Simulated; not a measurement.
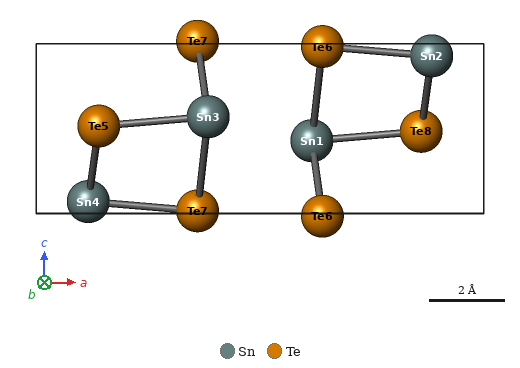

Figure 1. The input geometry (ball-and-stick view of the cell of the calculation, along the b axis; atoms are numbered from 1 in the order of the input).

**SnTe: single-point calculation (part 1 of 2)**

System: SnTe (Pnma, 8 atoms in the cell).
Method: DFT PBE+D3(BJ), spin-orbit coupling, plane waves, PAW.

The structure was built on a prototype by a generator; it need not be a known phase. Figures and captions count atoms from 1; the log counts them from 0 in places.

Log:
```
scf.n_extra_bands = 14 over 120 filled bands (N_el = 120.0): the run solves 134 bands
Engine: dft, x86_64-unknown-linux-gnu
Pseudopotentials: kind: paw_fr
Pseudopotential: Sn, paw_fr, valence charge 14, recommended cutoff 420 eV (normal), Sn.paw#standard-fr
Pseudopotential: Te, paw_fr, valence charge 16, recommended cutoff 420 eV (normal), Te.paw#standard-fr
Functional definition: PBE
  parameter kappa = 0.804
  parameter beta = 0.06672455060314922
  exchange = pbe_x(kappa = kappa, mu = beta*pi^2/3)
  correlation = pbe_c(beta = beta)
non-collinear run that drives no moment, with spin-orbit: no starting moment large enough to seed its density (crystal.atoms[].spin), no starting occupations that ask for one, no magnetisation constraint and no magnetic field, so the semilocal B_xc is pinned to zero
Crystal: 8 atoms, lattice volume = 245.417 Å³
Basis set: ecut = 420 eV, 4825 PW (Γ)
Bands: 134, of which v1, the nominal top of the filled ones, is band 120 counted from 1 (119 counted from 0)
Symmetry: 8 space group operations + 8 with time reversal
Magnetic group: BNS 62.442 (UNI 540), of the structure as read, at distance tolerance 6.3e-5 Å
k-points: 75 of 256
Projection manifold: j_resolved (fully-relativistic pseudo-atomic orbitals)
Non-local potential: Sn, projectors of the file, l = 0: 2, l = 1: 4, l = 2: 4, l = 3: 4
Non-local potential: Te, projectors of the file, l = 0: 2, l = 1: 4, l = 2: 4, l = 3: 4
PAW form: soft (Blöchl's): semilocal exchange-correlation on the pseudo side does not see the compensation charge
PAW one-centre angular grid: Sn, 590 points (default); XC on 64 Gauss nodes
PAW one-centre angular grid: Te, 590 points (default); XC on 64 Gauss nodes
Initial density: superposition of atomic densities (chi_scale 0.1, normalization cell, long waves kept (reshape's long-wave potential 0.00 eV rms))
Initial wavefunctions: pseudopotential atomic-orbital guess
Functional: x = pbe(κ = 0.804, μ = 0.2195149727645171), c = pbe(β = 0.06672455060314922)
SCF iter   1: F=—  HF=-52041.343452 eV  |F-HF|=—  |Δ(HF+E_count)|=         —  Δρ=1.40e-2  dr2=4.33e-1  dr2_m=0.00e0 (ungated)  ethr=3.10e-3  |M|=0.00e0 ∫|m|=0.00e0 μB  |m|>n=0.0e0 m-floor=0.0e0 τ_xc=0.0e0  β_m=0.30  ⟨swp⟩=7.6  Hψ=24493  notcnv=0
preconditioner: auto → Kerker (q_TF=auto, 2.422 Å⁻¹)  [metal: Δε(μ)=0.048 eV  Ē_g=7.125 eV  σ=0.100 eV  W_gap=0.26  n_scr=56 (ndim 8)  ℏωp=15.0 eV  f_vac=0.000  D(μ)=0.51/eV (n_scr^D=2)]
spin=Noncollinear: Kerker preconditioning applied to the charge; magnetization (m_x, m_y, m_z) channels mix plain (no charge-response kernel on spin).
SCF iter   2: F=—  HF=-52041.323774 eV  |F-HF|=—  |Δ(HF+E_count)|=   1.97e-2  Δρ=1.09e-2  dr2=2.69e-1  dr2_m=0.00e0 (ungated)  ethr=3.61e-4  |M|=0.00e0 ∫|m|=0.00e0 μB  |m|>n=0.0e0 m-floor=0.0e0 τ_xc=0.0e0  β_m=0.62  ⟨swp⟩=1.2  Hψ=6034  notcnv=0  defer=18
SCF iter   3: F=—  HF=-52041.306799 eV  |F-HF|=—  |Δ(HF+E_count)|=   1.70e-2  Δρ=1.56e-3  dr2=6.76e-3  dr2_m=0.00e0 (ungated)  ethr=2.24e-4  |M|=0.00e0 ∫|m|=0.00e0 μB  |m|>n=0.0e0 m-floor=0.0e0 τ_xc=0.0e0  β_m=0.69  ⟨swp⟩=2.9  Hψ=9519  notcnv=0  defer=18
SCF iter   4: F=—  HF=-52041.307405 eV  |F-HF|=—  |Δ(HF+E_count)|=   6.05e-4  Δρ=6.26e-4  dr2=1.34e-3  dr2_m=0.00e0 (ungated)  ethr=5.63e-6  |M|=0.00e0 ∫|m|=0.00e0 μB  |m|>n=0.0e0 m-floor=0.0e0 τ_xc=0.0e0  β_m=0.79  ⟨swp⟩=3.0  Hψ=9317  notcnv=0  defer=18
SCF iter   5: F=—  HF=-52041.307961 eV  |F-HF|=—  |Δ(HF+E_count)|=   5.56e-4  Δρ=2.66e-4  dr2=3.60e-4  dr2_m=0.00e0 (ungated)  ethr=1.12e-6  |M|=0.00e0 ∫|m|=0.00e0 μB  |m|>n=0.0e0 m-floor=0.0e0 τ_xc=0.0e0  β_m=0.89  ⟨swp⟩=2.0  Hψ=5585  notcnv=0  defer=18
SCF iter   6: F=—  HF=-52041.308108 eV  |F-HF|=—  |Δ(HF+E_count)|=   1.47e-4  Δρ=8.22e-5  dr2=4.25e-5  dr2_m=0.00e0 (ungated)  ethr=3.00e-7  |M|=0.00e0 ∫|m|=0.00e0 μB  |m|>n=0.0e0 m-floor=0.0e0 τ_xc=0.0e0  β_m=0.95  ⟨swp⟩=2.0  Hψ=6256  notcnv=0  defer=18
SCF iter   7: F=—  HF=-52041.308165 eV  |F-HF|=—  |Δ(HF+E_count)|=   5.70e-5  Δρ=2.93e-5  dr2=3.22e-6  dr2_m=0.00e0 (ungated)  ethr=3.54e-8  |M|=0.00e0 ∫|m|=0.00e0 μB  |m|>n=0.0e0 m-floor=0.0e0 τ_xc=0.0e0  β_m=0.97  ⟨swp⟩=2.4  Hψ=6834  notcnv=0  defer=112
SCF iter   8: F=—  HF=-52041.308164 eV  |F-HF|=—  |Δ(HF+E_count)|=   6.56e-7  Δρ=6.71e-6  dr2=3.31e-7  dr2_m=0.00e0 (ungated)  ethr=2.68e-9  |M|=0.00e0 ∫|m|=0.00e0 μB  |m|>n=0.0e0 m-floor=0.0e0 τ_xc=0.0e0  β_m=0.99  ⟨swp⟩=2.0  Hψ=9260  notcnv=0  defer=118
SCF iter   9: F=-52041.308164 eV  HF=-52041.308164 eV  |F-HF|=1.12e-8  |Δ(HF+E_count)|=   1.56e-8  Δρ=2.30e-6  dr2=2.78e-8  dr2_m=0.00e0 (ungated)  ethr=8.33e-11  |M|=0.00e0 ∫|m|=0.00e0 μB  |m|>n=0.0e0 m-floor=0.0e0 τ_xc=0.0e0  ⟨swp⟩=9.5  Hψ=19124  notcnv=0
SCF 1 converged in 9 iterations: F = -52041.308164 eV  dr2 = 2.78e-8
  greatest PAW one-centre occupation: 0.997 electrons in one spin orbital (limit 2), on the Te atom at site 7 (counted from 0), in its partial waves of l = 2
NSCF: frozen V_eff on 10 k-points
SCF converged after 9 iterations
Magnetization: |M| = 0.0000 μB,  M = (+0.0000, +0.0000, +0.0000) μB
Absolute magnetization: 0.0000 μB (∫|m|)
  site 0: m = (+0.0000, +0.0000, +0.0000) μB, |m| = 0.0000 μB  (R = 1.22 Å)
  site 1: m = (+0.0000, +0.0000, +0.0000) μB, |m| = 0.0000 μB  (R = 1.22 Å)
  site 2: m = (+0.0000, +0.0000, +0.0000) μB, |m| = 0.0000 μB  (R = 1.22 Å)
  site 3: m = (+0.0000, +0.0000, +0.0000) μB, |m| = 0.0000 μB  (R = 1.22 Å)
  site 4: m = (+0.0000, +0.0000, +0.0000) μB, |m| = 0.0000 μB  (R = 1.22 Å)
  site 5: m = (+0.0000, +0.0000, +0.0000) μB, |m| = 0.0000 μB  (R = 1.22 Å)
  site 6: m = (+0.0000, +0.0000, +0.0000) μB, |m| = 0.0000 μB  (R = 1.22 Å)
  site 7: m = (+0.0000, +0.0000, +0.0000) μB, |m| = 0.0000 μB  (R = 1.22 Å)
Free energy (F): -52041.308164 eV
Harris-Foulkes:  -52041.308164 eV  (|F-HF|=1.12e-8)
Internal energy: -52041.305608 eV  (E = F + TS)
E sigma→0 (E₀):  -52041.306886 eV
Entropy (-TS):   -0.002557 eV (-0.320 meV/atom)
Fermi energy:    9.561460 eV
--- Per-component energies (eV) ---
  E_band       = -1382.790635
  E_kinetic    = 1467.058878
  E_local      = -8429.663211  (includes V_loc(G=0)·N_el)
  E_nonlocal   = -1368.806548
  E_hartree    = 5339.446668
  E_xc         = -2032.002011
  E_vxc        = -804.180216  (∫ρ·V_xc dr)
  E_paw        = -35205.736119  (= ΣΔE_a)
  E_vpaw       = -2926.098605  (= ΣTr[D̂ρ^β])
  E_aug_tail   = -0.000787  (compensation charges beyond the density's cutoff)
  E_ewald      = -11808.328890
  E_disp       = -3.273588  (pairwise vdW)
  E_smearing   = -0.002557  (= −TS)
  E_closure    = 0.000000  (closes the sum)
  Σ components = -52041.308164   (vs F -52041.308164, Δ=0.00e0)
--- Band table (eV; the first three rows and the last of 75) ---
  k-point 0: bands = ["-27.9673", "-27.9673", "-27.9671", "-27.9671", "-27.9670", "-27.9670", "-27.9668", "-27.9668", "-27.9524", "-27.9524", "-27.9520", "-27.9520", "-27.9519", "-27.9519", "-27.9515", "-27.9515", "-26.5064", "-26.5064", "-26.5064", "-26.5064", "-26.5060", "-26.5060", "-26.5060", "-26.5060", "-26.4939", "-26.4939", "-26.4936", "-26.4936", "-26.4930", "-26.4930", "-26.4927", "-26.4927", "-26.4866", "-26.4866", "-26.4863", "-26.4863", "-26.4859", "-26.4859", "-26.4856", "-26.4856", "-12.6163", "-12.6163", "-12.6150", "-12.6150", "-12.6142", "-12.6142", "-12.6128", "-12.6128", "-12.5970", "-12.5970", "-12.5960", "-12.5960", "-12.5891", "-12.5891", "-12.5875", "-12.5875", "-11.5852", "-11.5852", "-11.5836", "-11.5836", "-11.5822", "-11.5822", "-11.5814", "-11.5814", "-11.5734", "-11.5734", "-11.5705", "-11.5705", "-11.5627", "-11.5627", "-11.5584", "-11.5584", "-11.5522", "-11.5522", "-11.5518", "-11.5518", "-11.5443", "-11.5443", "-11.5410", "-11.5410", "-2.9458", "-2.9458", "-2.4526", "-2.4526", "-1.8671", "-1.8671", "-1.0733", "-1.0733", "2.6377", "2.6377", "3.4020", "3.4020", "4.1183", "4.1183", "4.6810", "4.6810", "4.8205", "4.8205", "5.9965", "5.9965", "6.0414", "6.0414", "6.5878", "6.5878", "6.7577", "6.7577", "6.8444", "6.8444", "7.0295", "7.0295", "7.8715", "7.8715", "7.9319", "7.9319", "8.2010", "8.2010", "8.7529", "8.7529", "9.0857", "9.0857", "9.5260", "9.5260", "12.0630", "12.0630", "12.2226", "12.2226", "12.2725", "12.2725", "12.4000", "12.4000", "12.5528", "12.5528", "13.0248", "13.0248"]
  k-point 1: bands = ["-27.9672", "-27.9672", "-27.9670", "-27.9670", "-27.9670", "-27.9670", "-27.9668", "-27.9668", "-27.9523", "-27.9523", "-27.9520", "-27.9520", "-27.9519", "-27.9519", "-27.9515", "-27.9515", "-26.5064", "-26.5064", "-26.5064", "-26.5064", "-26.5060", "-26.5060", "-26.5060", "-26.5060", "-26.4938", "-26.4938", "-26.4936", "-26.4936", "-26.4930", "-26.4930", "-26.4927", "-26.4927", "-26.4865", "-26.4865", "-26.4862", "-26.4862", "-26.4860", "-26.4860", "-26.4856", "-26.4856", "-12.6163", "-12.6163", "-12.6151", "-12.6151", "-12.6142", "-12.6142", "-12.6129", "-12.6129", "-12.5969", "-12.5969", "-12.5960", "-12.5960", "-12.5889", "-12.5889", "-12.5875", "-12.5875", "-11.5854", "-11.5854", "-11.5840", "-11.5840", "-11.5821", "-11.5821", "-11.5813", "-11.5813", "-11.5732", "-11.5732", "-11.5706", "-11.5706", "-11.5621", "-11.5621", "-11.5582", "-11.5582", "-11.5523", "-11.5523", "-11.5518", "-11.5518", "-11.5443", "-11.5443", "-11.5412", "-11.5412", "-2.8638", "-2.8638", "-2.3773", "-2.3773", "-1.8206", "-1.8206", "-1.0661", "-1.0661", "2.3032", "2.3032", "3.2173", "3.2173", "3.7842", "3.7842", "4.3955", "4.3955", "4.6994", "4.6994", "6.1425", "6.1425", "6.2321", "6.2321", "6.8037", "6.8037", "6.9281", "6.9281", "7.1499", "7.1499", "7.2665", "7.2665", "7.8480", "7.8480", "8.1201", "8.1201", "8.4190", "8.4190", "8.7139", "8.7139", "9.1158", "9.1158", "9.4543", "9.4543", "11.6868", "11.6868", "11.9072", "11.9072", "12.2366", "12.2366", "12.2909", "12.2909", "12.5652", "12.5652", "12.8805", "12.8805"]
```

The run behind this (8 atoms in its input) took 5.6 min on 4 threads of Intel Xeon at 2.5 GHz (Skylake/Cascade Lake), with a peak memory of 4.3 GiB. The command was `dft run input.yaml --threads 4 --pin off --max-ram 10240MiB --backend cpu --events-out ev --progress --plain --runs-dir out`. The host was shared, and the program was a development build.
